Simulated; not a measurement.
System: Co, space group Fd-3m (No. 227).

The given structure:
```yaml
crystal:
  lattice:
    - [0.00000, 2.51730, 2.51730]
    - [2.51730, 0.00000, 2.51730]
    - [2.51730, 2.51730, 0.00000]
  atoms:
    - { symbol: Co, position: [0.12500, 0.12500, 0.12500] }
    - { symbol: Co, position: [0.87500, 0.87500, 0.87500] }
```

Computed with an electronic-structure code: plane-wave DFT, scalar-relativistic PAW made under PBE with cores redone for the functional, no dispersion; the given relaxed cell is scaled uniformly, energy at zero smearing counts from the unscaled cell, pressure at the given Fermi-Dirac smearing is positive in compression. Level: r2SCAN, spin-polarised. The state reached is ferromagnetic.

```tsv
setting	value
wave cutoff	500 eV
smearing width	0.05 eV
k mesh	12×12×12
```

V(given) is 15.95 Å³/atom.

Describe the result: the energy change per atom, pressure and largest site moment against V/V(given). The V/V(given) takes the values 0.88, 0.92, 0.96, 1.00, 1.04, 1.08, 1.12.

A third-order Birch–Murnaghan fit gives V0 = 15.95 Å³/atom, B0 = 109 GPa and B′ = 4.9. The energy change per atom is 100 meV at V/V(given) 0.88 and 62 meV at 1.12; the lowest computed point is at V/V(given) 1.00 (0 meV), in a single well. The pressure falls from 18.88 GPa at V/V(given) 0.88 to −9.19 GPa at 1.12, and changes sign near 1.00. The largest site moment rises from 1.82 μB at V/V(given) 0.88 to 2.01 μB at 1.12.

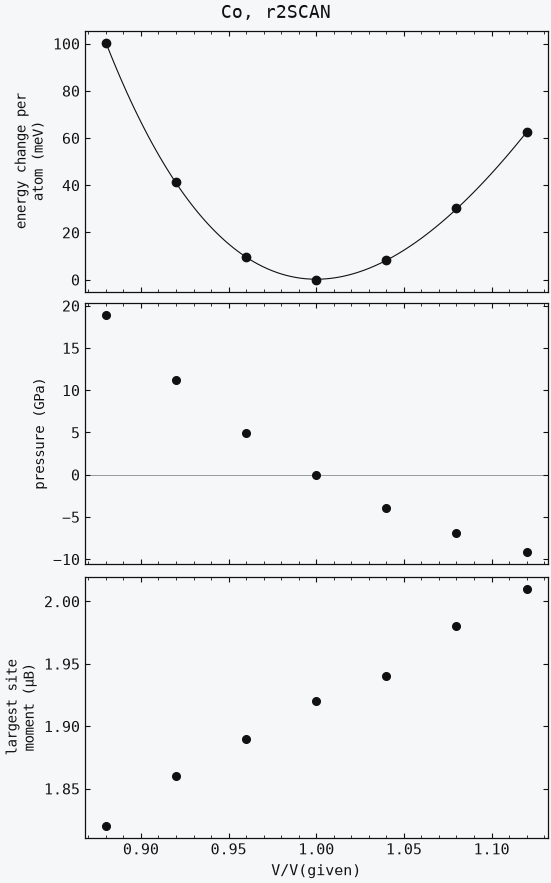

Caveats: search for a lower magnetic state is off.

Cost: 7 timed runs behind this (r2SCAN equation of state; inputs of 2 atoms) took 32 to 49 s of wall time each (median 40 s), on one thread of Intel Xeon Platinum 8259CL (Skylake/Cascade Lake). Launch command: `dft run input.yaml --threads 1 --pin off --max-ram 3584MiB --backend cpu --events-out ev --progress --plain --runs-dir out`. The hosts were shared, and the program was a development build.
